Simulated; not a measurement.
Consider In4SbAs3.

The calculation's input:

```
crystal:
  lattice:
    - [8.1577911798, -2.1959217053, 0.0281163783]
    - [8.1577911798, 2.1959217053, 0.0281163783]
    - [-3.5581658991, 0.0, 6.7173941487]
  atoms:
    - { symbol: As, position: [1.0037580447, 1.0037580447, 0.6705110754] }
    - { symbol: As, position: [0.7503193698, 0.7503193698, 0.0853260815] }
    - { symbol: In, position: [0.1878073185, 0.1878073185, 0.864896803] }
    - { symbol: In, position: [0.9367967234, 0.9367967234, 0.2733990543] }
    - { symbol: As, position: [0.495891476, 0.495891476, 0.163606357] }
    - { symbol: Sb, position: [0.251021979, 0.251021979, 0.5816697766] }
    - { symbol: In, position: [0.6793980616, 0.6793980616, 0.3343952576] }
    - { symbol: In, position: [0.4450070269, 0.4450070269, 0.7761955943] }
kpoints:
  mp_grid: { grid: [6, 6, 4] }
  band_path:
    path:
      - [0.0, 0.0, 0.0]
      - [-0.2731126462, 0.2731126462, 0.0]
      - [0.2731126462, 0.7268873538, 0.0]
      - [0.5, 0.5, 0.0]
      - [0.5, 0.5, -0.5]
      - [0.2500432453, 0.7499567547, -0.5]
      - [-0.2500432453, 0.2500432453, -0.5]
      - [0.0, 0.0, -0.5]
      - [0.0, 0.5, -0.5]
      - [0.05, 0.05, -0.05]
      - [0.05, 0.05, 0.0]
      - [0.0, 0.0, -0.05]
    npoints: 1
hamiltonian:
  xc: r2scan
scf:
  occupations: { method: fermi_dirac, width: 0.02 }
  n_extra_bands: 6
output:
  forces: true
  stress: true
  eigenvalues: true
  write_density: true
  write_potential: true
  elf: true
  volumetric_format: npy
```

Launched as:

```sh
dft run input.yaml --threads 4 --pin off --max-ram 6451MiB --backend cpu --events-out ev --progress --plain --runs-dir out
```

Below, planes, directions and counts refer to the conventional cell (a = 16.32 Å, b = 4.39 Å, c = 7.60 Å, α = 90.00°, β = 117.71°, γ = 90.00°).

Space group Cm; started from the ordered alloy on wurtzite lattice prototype, which need not be the ambient phase.

Method: DFT, r2SCAN, plane waves, PAW.

> What will maps of the valence pseudo-density and electron localisation function show?

In–As (2.64 Å): ρ is about 0.41 e/Å³ halfway; the ELF peaks at about 0.75 between the atoms (a shared electron pair).
In–As (2.66 Å): ρ at the midpoint is about 0.4 e/Å³; the ELF peaks at about 0.75 between the atoms (a covalent bond).

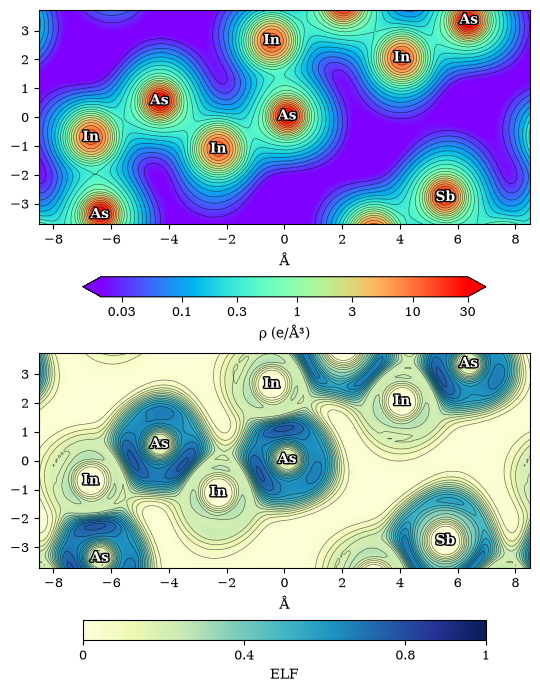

Computed valence pseudo-density and electron localisation function on the (010) plane of the conventional cell, in this order. 

The r2SCAN single point behind this (8 atoms in its input) took 46 s on 4 threads of Arm Neoverse V2, with a peak memory of 1.8 GiB. The host was shared with other jobs. The program was a development build.
